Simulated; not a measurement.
System: AlN.

Computed with an electronic-structure code: relaxed lattice of one prototype by several density functionals, zero stress, symmetry kept, spin-unpolarised plane waves.

- prototype: NiAs
- atoms in cell: 4
- periodic directions: 3

Describe the result: the volume per atom by functional. The cases: r2SCAN; PBEsol; LDA; PBE; HSE06.

The least value, 8.239 Å³, is that of LDA, and the largest, 8.622 Å³, that of PBE.

```tsv
functional	volume per atom (Å³)	lattice constant a (Å)	lattice constant c (Å)
r2SCAN	8.411	2.833	4.841
PBEsol	8.456	2.836	4.856
LDA	8.239	2.812	4.813
PBE	8.622	2.856	4.883
HSE06	8.357	2.825	4.835
```

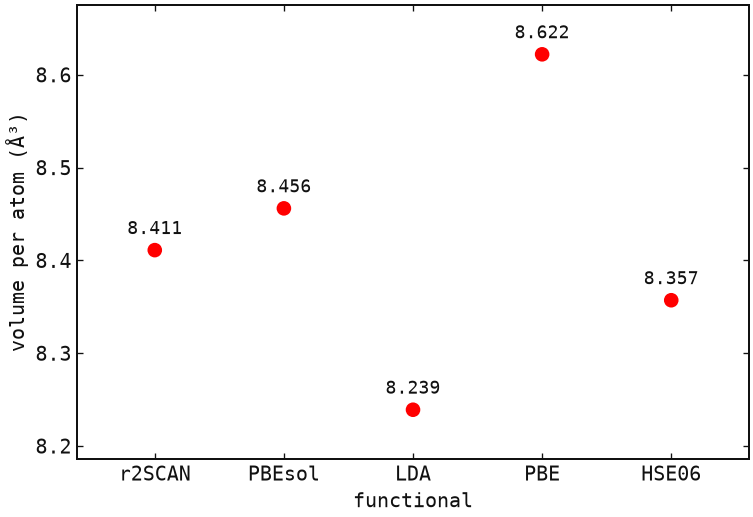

Run times: 5 timed runs behind this (inputs of 4 atoms) needed 5.1 to 29 s of wall time each (median 7.1 s), on 2 threads of Arm Neoverse V2. The hosts were shared, so the times are rough. The program was a development build.
